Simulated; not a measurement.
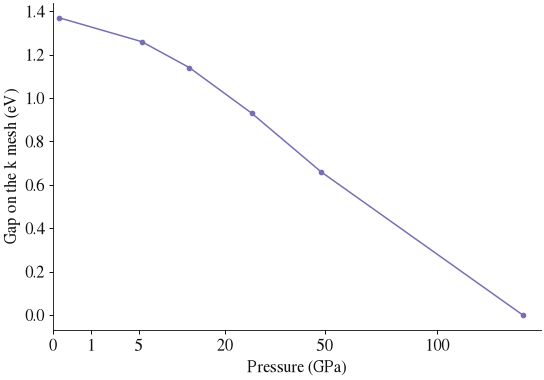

Smallest gap on the k mesh (the pressure axis goes as the square root).

System: zincblende AlAs, space group F-43m, 2 atoms in the primitive cell; at the first point, cubic a = 5.628 Å, relaxed at zero pressure beforehand. The cell is squeezed uniformly and kept in this structure, whether or not it stays the stable one. Method: LDA, all-electron LAPW, no spin polarisation, no spin-orbit coupling, 11×11×11 k mesh, Fermi-Dirac smearing of 0.08 eV.

### How does the gap change along the series?

The gap falls from 1.37 eV at 0 GPa to 0.66 eV at 49 GPa and closes on the mesh between 49 GPa and 149 GPa.

| pressure | gap (eV) | V/V0 |
| --- | --- | --- |
| 0 GPa | 1.37 | 1.00 |
| 5 GPa | 1.26 | 0.94 |
| 13 GPa | 1.14 | 0.88 |
| 27 GPa | 0.93 | 0.80 |
| 49 GPa | 0.66 | 0.72 |
| 149 GPa | none | 0.55 |

Spin-orbit coupling is left out, which matters for As. LDA, GGA and most meta-GGA functionals understate gaps. A mesh with an odd division misses points of the zone boundary, where band edges can lie.

Cost: 6 timed runs behind this (inputs of 2 atoms) needed 37 to 50 s of wall time each (median 43 s), on one thread of Intel Xeon at 2.5 GHz (Skylake/Cascade Lake). The hosts were shared, so the times are rough. The program was a development build.
